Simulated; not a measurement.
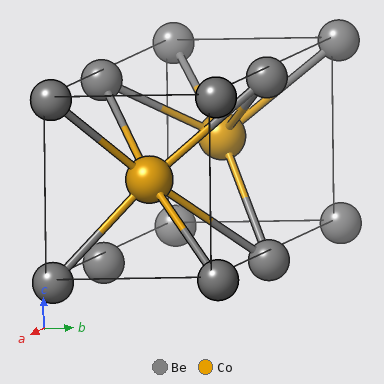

An orthographic ball-and-stick view of the structure, slightly off an axis. Lines trace the edges of the simulation cell.

```cif
data_structure
_symmetry_space_group_name_H-M 'P 1'
_symmetry_Int_Tables_number 1
_cell_length_a 5.3299
_cell_length_b 2.6505
_cell_length_c 2.7688
_cell_angle_alpha 85.409
_cell_angle_beta 88.133
_cell_angle_gamma 88.117
_cell_volume 38.95
loop_
_atom_site_label
_atom_site_type_symbol
_atom_site_fract_x
_atom_site_fract_y
_atom_site_fract_z
_atom_site_occupancy
Be1 Be 0.95520 0.00840 0.96922 1
Be2 Be 0.47768 0.96070 0.93030 1
Co1 Co 0.24905 0.51472 0.54407 1
Co2 Co 0.73338 0.43336 0.45864 1
```

Calculation details: DFT, PAW plane waves, PBE0; a 420 eV plane-wave basis, Brillouin-zone sampling on a 4×7×6 mesh, Fermi-Dirac smearing of 0.1 eV, collinear spins.

Question: Describe the magnetic solution.

Answer: In the lowest state found: ferrimagnetic (within this cell). Site moments: 1 Co +1.7 μB and 1 Co −1.4 μB. The net spin moment of the whole cell is 0.4 μB.

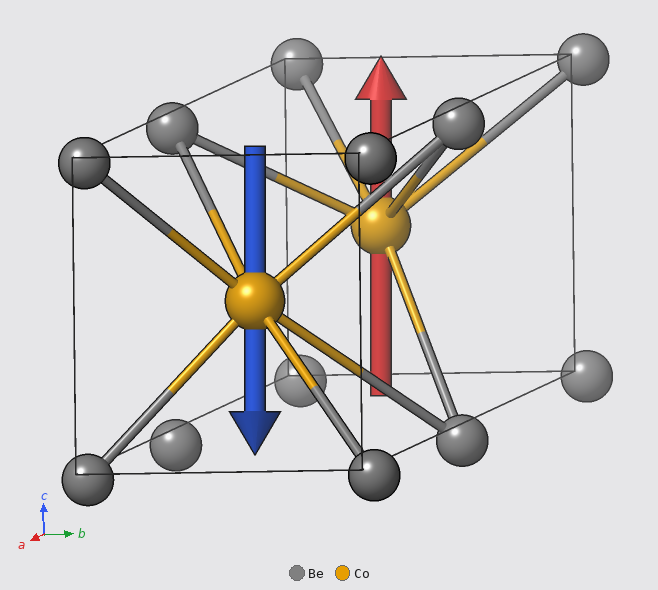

Arrows are the site magnetic moments above 0.25 μB; longer means larger, and red and blue are up and down (without spin-orbit coupling the axis itself is arbitrary).

The geometry is that of a known structure type with the cell strained and the atoms shaken on purpose, without relaxation. A calculation with the program used it as input.

At this level of theory the cell isn't at rest (force components up to 1.6 eV/Å), so its distances can differ from those at equilibrium, the more so the softer the solid, and its magnetic state may change on relaxation.

Time and hardware: the run behind this (4 atoms in its input) needed 19 min of wall time on 2 threads (processor not recorded). The program was a development build.
